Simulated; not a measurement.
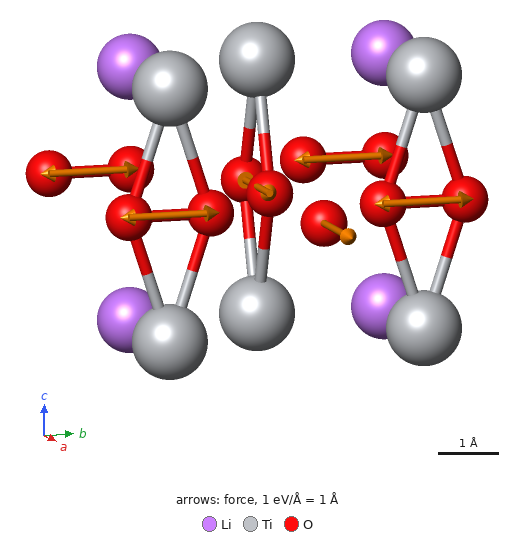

Starting geometry of a crystal of LiTi$_{2}$O$_{4}$ (a generated structure, set up in P4/mmm) (coarse preliminary run) with the computed forces as orange arrows. A ball-and-stick model of the atoms within 4.2 Å of the atom that moves most (axes of the cell of the calculation), seen slightly off an axis.

Theory: DFT PBE, scalar-relativistic, plane waves, PAW.

Input
```yaml
crystal:
  lattice:
    - [4.45434254, 0.0, 0.0]
    - [0.0, 4.45434254, 0.0]
    - [0.0, 0.0, 4.29913203]
  atoms:
    - { symbol: Li, position: [0.5, 0.5, 0.0] }
    - { symbol: Ti, position: [0.0, 0.5, 0.0], spin: 1.0 }
    - { symbol: Ti, position: [0.5, 0.0, 0.0], spin: 1.0 }
    - { symbol: O, position: [0.66074624, 0.0, 0.5] }
    - { symbol: O, position: [0.33925376, 0.0, 0.5] }
    - { symbol: O, position: [0.0, 0.66074624, 0.5] }
    - { symbol: O, position: [0.0, 0.33925376, 0.5] }
basis:
  ecutwfc: 420
kpoints:
  mp_grid: { grid: [4, 4, 4] }
hamiltonian:
  xc: pbe
scf:
  occupations: { method: gaussian, width: 0.1 }
  lower_state_search: "off"
output:
  forces: true
  stress: true
  eigenvalues: true
  populations: true
magnetization:
  spin_polarized: true
relax:
  adjacent_minimum: "off"
  f_tol: 0.04
  max_steps: 70
  cell: { stress_tol: 0.4 }
```

Launched with:
```bash
dft run input.yaml --threads 1 --pin off --max-ram 2560MiB --backend cpu --events-out ev --progress --plain --runs-dir out
```

> Is this structure relaxed? If not, where do the atoms go?

It isn't relaxed: the largest force vector, on O atoms, is 1.59 eV/Å. Measured relative to the changing cell, the final displacements run against the starting forces (cosine between the two patterns −1.00). The largest moves relative to the cell, 0.13 Å, are those of O4, O5, O6 and O7. O4 goes along +a. Ti and Li stay in place. Cell: a = b 4.454 → 6.904 Å (+55.0 %), c 4.299 → 2.849 Å (−33.7 %). Volume +59.2 %. Some distances before and after: Ti2–Ti3 3.150 → 4.882 Å, Ti2–Ti2 4.299 → 2.849 Å, Li1–Ti2 2.227 → 3.452 Å, O4–O5 1.432 → 2.470 Å. Bond angles that change, for instance: O6–Ti2–O6 143.2° → 98.1°, Ti2–O6–Ti2 143.2° → 98.1°. The space group stays P4/mmm (No. 123). After 19 accepted moves (23 points after the start) the energy has fallen by 1870 meV per atom. Largest force component: 1.6 eV/Å at the start, 0.023 eV/Å at the end. Pressure: 5.94 GPa at the start and 0.26 GPa at the end. The SCF was repeated 4 times at an unchanged geometry on a basis and grid sized afresh for the cell, which shifted the energy by 199 meV per atom at most. The program noted that the starting moments weren't kept. The run may lie on a higher electronic state than the lowest, so the end point isn't shown to be the ground-state structure. Cost: 5.4 min on 1 thread of Intel(R) Xeon(R) Platinum 8488C (Sapphire Rapids) (shared host), peak memory 0.55 GiB.
